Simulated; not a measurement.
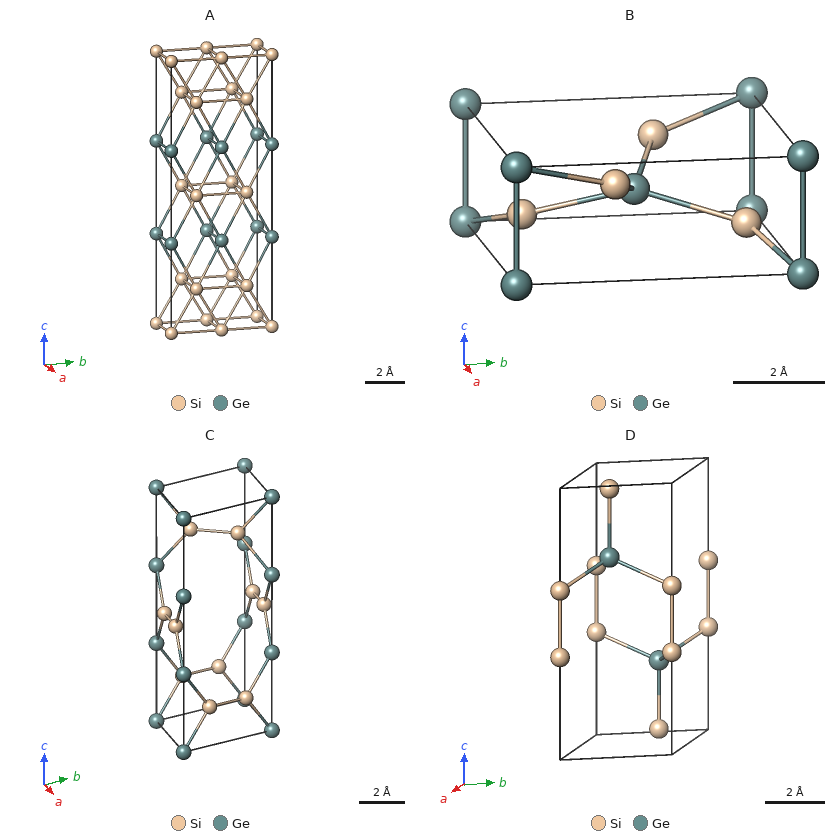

Four structures of Si2Ge, each relaxed to rest (conventional cells in solid outline, small ones repeated, each panel with its own scale). Method: DFT PBE, scalar-relativistic, plane waves, PAW, without spin polarisation.

**Give the type and space group of each panel.**

A: 12 atoms a cell on a primitive orthorhombic lattice, Pmmm; B: 6 atoms a cell on a primitive tetragonal lattice, P-4n2; C: 9 atoms a cell on a primitive hexagonal lattice, P6_222; D: 6 atoms a cell on a primitive hexagonal lattice, P-3m1.

**Which of these is lowest in energy, and how far above it do the others lie?**

D, then A (+312 meV/atom), B (+422 meV/atom) and C (+749 meV/atom), energies at zero smearing.

**Collect the results in a table.**

| panel | structure | E − E(lowest) (meV/atom) | volume (Å³/atom) | gap (eV) |
| --- | --- | --- | --- | --- |
| D | P-3m1 | 0 | 21.4 | 0.59 |
| A | Pmmm | 312 | 16.5 | metal |
| B | P-4n2 | 422 | 18.1 | metal |
| C | P6_222 | 749 | 30.3 | metal |

Some of these may be structure types tried for this composition rather than known phases, and the most stable form need not be among them. Gaps are taken on the k-mesh, the band path or extra points of each run.

Wall times: PBE cell relaxation (3 runs, 6 to 12 atoms), 24 s to 6.3 min each; PBE single point (9 atoms), 7.3 min. They ran on one thread of Arm Neoverse V1 or Intel Xeon 6975P-C (Granite Rapids). Each time covers all that its run computed. The hosts were shared, and the program was a development build.
